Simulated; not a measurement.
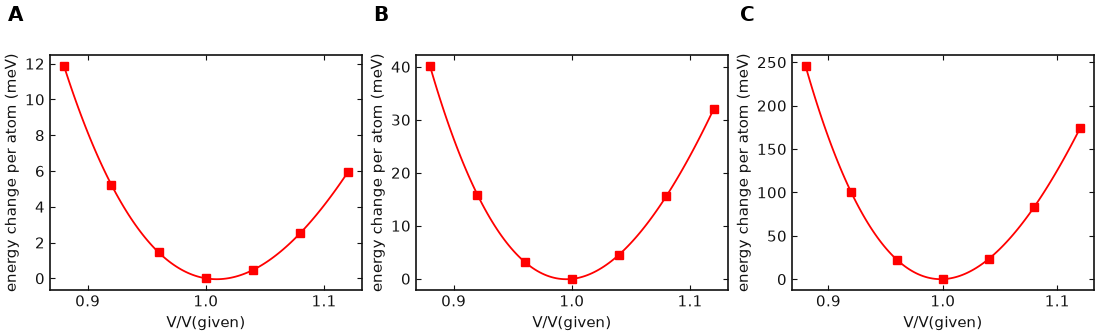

Each panel shows the energy change per atom against V/V(given) for one of these solids: Cs, Pm-3m (No. 221), 143.0 Å³/atom; La, Pm-3m (No. 221), 38.8 Å³/atom; W, Fm-3m (No. 225), 16.7 Å³/atom.

How it was computed, with an electronic-structure code: plane-wave DFT, scalar-relativistic PAW made under PBE with cores redone for the functional, no dispersion; the given relaxed cell is scaled uniformly, energy at zero smearing counts from the unscaled cell, pressure at the given Fermi-Dirac smearing is positive in compression. Level: RPBE, no spin polarisation.

Match the panels to the solids.

A is Cs (energy change per atom from 0.00 meV to 11.86 meV, V0 144.3 Å³/atom, B0 1.3 GPa); B is La (energy change per atom from 0.00 meV to 40.12 meV, V0 38.63 Å³/atom, B0 20.5 GPa); C is W (energy change per atom from 0 meV to 245 meV, V0 16.64 Å³/atom, B0 273 GPa).

Run times: 21 timed runs behind this (RPBE equation of state) needed 0.57 to 1.4 s of wall time each (median 0.76 s), on 2 threads of various Arm Neoverse and Intel Xeon processors. The hosts were shared, and the program was a development build.
